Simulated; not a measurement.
## Run report: ZrH₂, single-point calculation

System: ZrH₂ (Fm-3m, 9 atoms in the cell).
Method: DFT, r2SCAN, plane waves, PAW, no spin polarisation.

Some settings of this run were made unusual or wrong on purpose. Figures and captions count atoms from 1; the log counts them from 0 in places.

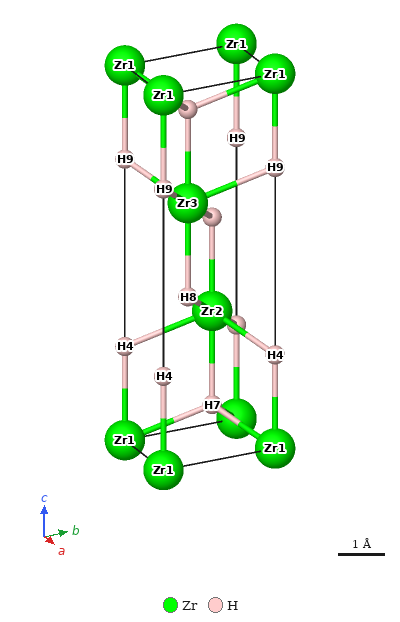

Fig. 1: The structure (ball-and-stick view of the cell of the calculation, seen slightly off an axis; atoms are numbered from 1 in the order of the input). An atom can appear more than once, as a periodic image.

The input
```yaml
crystal:
  lattice:
    - [0.0, 2.4000153863, -2.4000153863]
    - [-2.4000153863, 0.0, 2.4000153863]
    - [4.8000307726, 4.8000307726, 4.8000307726]
  atoms:
    - { symbol: Zr, position: [0.0, 0.0, 0.0] }
    - { symbol: Zr, position: [0.333333333, 0.666666667, 0.333333333] }
    - { symbol: Zr, position: [0.666666667, 0.333333333, 0.666666667] }
    - { symbol: H, position: [0.0, 0.0, 0.25] }
    - { symbol: H, position: [0.333333333, 0.666666667, 0.583333333] }
    - { symbol: H, position: [0.666666667, 0.333333333, 0.916666667] }
    - { symbol: H, position: [0.333333333, 0.666666667, 0.083333333] }
    - { symbol: H, position: [0.666666667, 0.333333333, 0.416666667] }
    - { symbol: H, position: [0.0, 0.0, 0.75] }
kpoints:
  mp_grid: { grid: [14, 14, 5] }
scf:
  occupations: { method: fixed }
  max_iter: 60
hamiltonian:
  xc: r2scan
  pseudopotentials: { kind: paw }
output:
  forces: true
  stress: true
  eigenvalues: true
```

Hardware: 1 thread of Arm Neoverse V1, 24 GiB of memory available, shared host.

Launch command:
```bash
dft run input.yaml --threads 1 --pin off --max-ram 3584MiB --backend cpu --events-out ev --progress --plain --runs-dir out
```

Log
```
Engine: dft, aarch64-unknown-linux-gnu
Pseudopotentials: kind: paw
Pseudopotential: Zr, paw, valence charge 12, recommended cutoff 500 eV (meta_gga), Zr.paw
Pseudopotential: H, paw, valence charge 1, recommended cutoff 500 eV (meta_gga), H.paw
Functional definition: r2SCAN
  parameter k0 = 0.174
  parameter k1 = 0.065
  parameter a1 = 4.9479
  exchange = r2scan_x(k0 = k0, k1 = k1, a1 = a1)
  correlation = r2scan_c
Crystal: 9 atoms, lattice volume = 82.946 Å³
Basis set: ecut = 500 eV, 2119 PW (Γ), exchange–correlation on 100×100×256 points (64 copies of the dense FFT grid, shifted against one another)
Bands: 30, of which v1, the nominal top of the filled ones, is band 21 counted from 1 (20 counted from 0)
Symmetry: 36 space group operations
Space group: Fm-3m (ITA 225), of the structure as read, at distance tolerance 4.4e-5 Å
k-points: 104 of 980
Non-local potential: Zr, projectors of the file, l = 0: 3, l = 1: 2, l = 2: 2, l = 3: 2
Non-local potential: H, projectors of the file, l = 0: 2, l = 1: 1
PAW form: soft (Blöchl's): semilocal exchange-correlation on the pseudo side does not see the compensation charge
PAW frozen core: Zr, regenerated for the run's functional (the file was generated under x = pbe(κ = 0.804, μ = 0.2195149727645171), c = pbe(β = 0.06672455060314922))
PAW one-centre angular grid: Zr, 590 points (default); XC on 160 Gauss nodes
PAW one-centre angular grid: H, 302 points (default); XC on 160 Gauss nodes
Initial density: superposition of atomic densities (neutral atoms: chi_scale 0, normalization atom), corrected by the library's trained network
Initial wavefunctions: pseudopotential atomic-orbital guess
Functional: x = r2scan, c = r2scan; τ floored in thin density (d = 2e-4 eV/Å³)
SCF iter   1: F=—  HF=-12686.230110 eV  |F-HF|=—  |Δ(HF+E_count)|=         —  Δρ=7.39e-3  dr2=3.67e-2  dr2_τ=4.93e-2  ethr=1.77e-3  ⟨swp⟩=4.4  Hψ=11691  notcnv=0  defer=603
preconditioner: auto → Resta (q_TF=auto, 2.436 Å⁻¹)  ε∞=6.6  [insulator: Δε(μ)=0.014 eV  Ē_g=7.324 eV  n_scr=24 (ndim 8)  ℏωp=17.3 eV  f_vac=0.000  ε∞_Penn≈6.6]
SCF iter   2: F=—  HF=-12686.337616 eV  |F-HF|=—  |Δ(HF+E_count)|=   1.08e-1  Δρ=5.10e-3  dr2=1.62e-2  dr2_τ=5.18e-4  ethr=8.74e-5  ⟨swp⟩=2.5  Hψ=6421  notcnv=0  defer=711
SCF iter   3: F=—  HF=-12686.340401 eV  |F-HF|=—  |Δ(HF+E_count)|=   2.79e-3  Δρ=1.09e-3  dr2=8.19e-4  dr2_τ=1.33e-4  ethr=3.85e-5  ⟨swp⟩=2.4  Hψ=4853  notcnv=0  defer=718
SCF iter   4: F=—  HF=-12686.340581 eV  |F-HF|=—  |Δ(HF+E_count)|=   1.79e-4  Δρ=4.13e-4  dr2=1.61e-4  dr2_τ=2.74e-6  ethr=1.95e-6  ⟨swp⟩=2.0  Hψ=3980  notcnv=0  defer=721
SCF iter   5: F=—  HF=-12686.340645 eV  |F-HF|=—  |Δ(HF+E_count)|=   6.48e-5  Δρ=8.60e-5  dr2=2.30e-6  dr2_τ=2.17e-7  ethr=3.83e-7  ⟨swp⟩=2.0  Hψ=3780  notcnv=0  defer=382
SCF iter   6: F=—  HF=-12686.340649 eV  |F-HF|=—  |Δ(HF+E_count)|=   3.61e-6  Δρ=2.55e-5  dr2=2.65e-7  dr2_τ=1.67e-8  ethr=5.47e-9  ⟨swp⟩=2.0  Hψ=5027  notcnv=0  defer=299
SCF iter   7: F=-12686.340649 eV  HF=-12686.340649 eV  |F-HF|=5.07e-8  |Δ(HF+E_count)|=   4.03e-7  Δρ=1.12e-5  dr2=5.12e-8  dr2_τ=2.72e-9  ethr=2.38e-10  ⟨swp⟩=10.2  Hψ=14576  notcnv=0
WARN: a fill by count may have filled part of one level: at k-index 2 the highest filled band, 12.974595 eV, and the lowest empty band, 12.974595 eV, stand 3.553e-15 eV apart, within the solve's uncertainty, 3.162e-4 eV. If they are one level, whatever splits it, however little, can move the result. A smearing (`scf.occupations.method` with a `width`) well over the split that the run's distortions make, where the deck can take one, can fill the level evenly. On an open shell (a free atom, a radical) an even fill, a smearing's or one that the run's symmetry operations hold, can lie tenths of an eV above a state that splits the level, and an energy difference taken against it is then off by as much. To look for that state on an open shell, re-run with `crystal.symmetry.detect: false`, without `crystal.symmetry.time_reversal: true` (on a non-collinear deck from a starting moment too), where the deck allows it, and compare the energies; that run can end on one of several states, or fail to converge. If the gap is true, a tighter SCF threshold (`scf.convergence.dr2_threshold`, or `saddle.dr2_threshold`, `phonons.dr2_threshold` by `fd` or `hamiltonian.hubbard.lr.dr2_threshold` where that key governs the SCF) lowers that uncertainty; where it stays it is the eigensolver's: a larger `scf.n_extra_bands` or, on support functions, `scf.eigensolver.kind: davidson` lowers it. See `scf.occupations.method`, Limitations, in the input reference
SCF 1 converged in 7 iterations: F = -12686.340649 eV  dr2 = 5.12e-8
  greatest PAW one-centre occupation: 0.989 electrons in one spin orbital (limit 2), on the Zr atom at site 2 (counted from 0), in its partial waves of l = 0
```

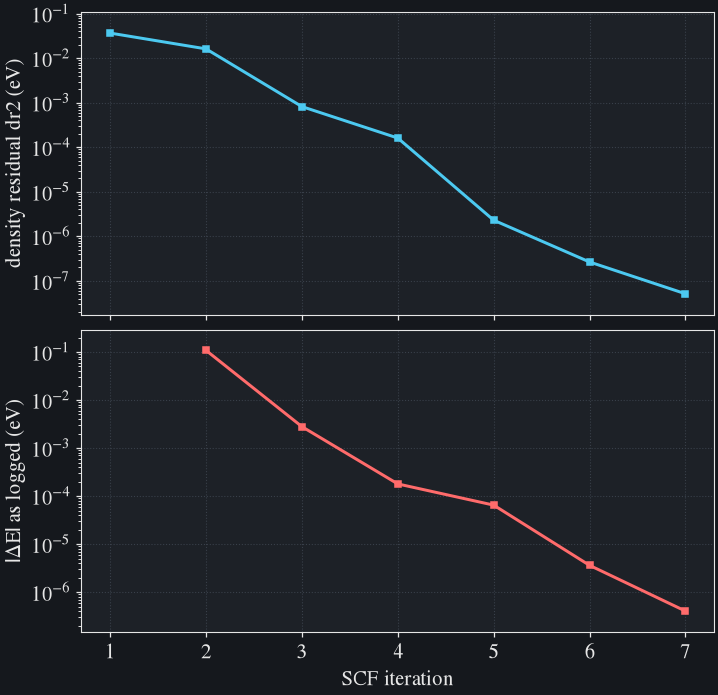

Fig. 2: Convergence of the self-consistent field: density residual dr2 and size of the energy change against the SCF iteration. The residual falls at every step.

```
SCF converged after 7 iterations
Free energy (F): -12686.340649 eV
Harris-Foulkes:  -12686.340649 eV  (|F-HF|=5.07e-8)
Internal energy: -12686.340649 eV  (E = F + TS)
E sigma→0 (E₀):  -12686.340649 eV
Fermi energy:    13.338493 eV
--- Per-component energies (eV) ---
  E_band       = -357.863957
  E_kinetic    = 1087.236661
  E_local      = -1992.389435  (includes V_loc(G=0)·N_el)
  E_nonlocal   = 244.684335
  E_hartree    = 611.770454
  E_xc         = -526.451853
  E_vxc        = -715.649832  (∫ρ·V_xc dr)
  E_paw        = -8915.512944  (= ΣΔE_a)
  E_vpaw       = -245.980475  (= ΣTr[D̂ρ^β])
  E_aug_tail   = -0.002644  (compensation charges beyond the density's cutoff)
  E_vtau       = 40.697080  (kinetic-family band-sum trace: ∫τ·v_τ [+ j·A + Jᵃ·Aᵃ] dr)
  E_ewald      = -3195.180998
  E_core_change = -0.494225  (= ΣΔE_core)
  E_smearing   = -0.000000  (= −TS)
  E_closure    = -0.000000  (closes the sum)
  Σ components = -12686.340649   (vs F -12686.340649, Δ=0.00e0)
--- Forces (eV/Å), atoms counted from 1 ---
  atom   1  Zr     0.00000000     0.00000000     0.00000000
  atom   2  Zr     0.00000000     0.00000000     0.00000000
  atom   3  Zr    -0.00000000     0.00000000    -0.00000000
  atom   4  H     -0.00520514    -0.00520514    -0.00520514
  atom   5  H     -0.00520514    -0.00520514    -0.00520514
  atom   6  H     -0.00520514    -0.00520514    -0.00520514
  atom   7  H      0.00520514     0.00520514     0.00520514
  atom   8  H      0.00520514     0.00520514     0.00520514
  atom   9  H      0.00520514     0.00520514     0.00520514
  max |Σ_I F_I| component: 5.20e-18 eV/Å
--- Stress (GPa, compression-positive) ---
       -0.005376       0.653449       0.653449
        0.653449      -0.005376       0.653449
        0.653449       0.653449      -0.005376
  P = ⅓ Tr σ = -0.0054 GPa (-0.054 kbar)
--- Band table (eV; the first three rows and the last of 104) ---
  k-point 0: bands = ["-38.0904", "-38.0275", "-38.0275", "-15.6555", "-15.6555", "-15.1959", "-15.1959", "-15.1959", "-15.1959", "-15.1328", "-15.1328", "-15.1241", "2.7314", "4.6872", "4.6872", "7.8275", "7.8275", "11.2003", "12.7498", "12.7603", "12.7603", "13.0660", "13.0660", "13.0660", "13.0660", "15.4262", "15.4262", "15.8601", "15.8601", "15.8601"]
  k-point 1: bands = ["-38.0868", "-38.0442", "-38.0145", "-15.7591", "-15.5203", "-15.2088", "-15.2088", "-15.1793", "-15.1793", "-15.1562", "-15.1365", "-15.1365", "2.8470", "4.2199", "4.9486", "7.8555", "8.1007", "10.5037", "12.8209", "12.8209", "12.9434", "12.9434", "13.1603", "13.1603", "13.5869", "15.3653", "15.3653", "15.4038", "15.4038", "16.3904"]
  k-point 2: bands = ["-38.0766", "-38.0615", "-38.0073", "-15.8150", "-15.3753", "-15.2458", "-15.2158", "-15.2158", "-15.1620", "-15.1620", "-15.1468", "-15.1468", "3.1770", "3.6677", "5.0337", "7.9846", "8.6866", "9.5182", "12.8667", "12.8667", "12.9746", "12.9746", "13.1284", "13.1284", "14.9698", "15.1963", "15.1963", "15.2383", "15.2383", "16.3546"]
  k-point 103: bands = ["-37.9894", "-37.9850", "-37.9837", "-15.7030", "-15.6642", "-15.6491", "-15.5236", "-15.5136", "-15.4554", "-15.3126", "-15.3062", "-15.2759", "6.0914", "6.4274", "6.4714", "6.9982", "7.0908", "7.2637", "10.7824", "10.9107", "11.2022", "14.0246", "14.2762", "14.3810", "16.1643", "16.2130", "16.3479", "17.6989", "17.9426", "18.0103"]
```

What the run reported

```csv
quantity,value
outcome,converged
space group (tolerance 0.01 Å),Fm-3m (225)
electrons treated,42
free energy,−12686.3406 eV
Fermi energy,13.338 eV
pressure,−0.01 GPa
largest force (length of the vector),0.009 eV/Å
wall time,36 s
peak memory,0.64 GiB
```

What went wrong

This input holds a deliberate fault: fixed occupations whatever the gap (`scf.occupations`). Fixed occupations are valid only where a gap stays open. The run converged all the same; its numbers are those of the faulty input and shouldn't be used. Notes on the run: filled and empty bands overlap.
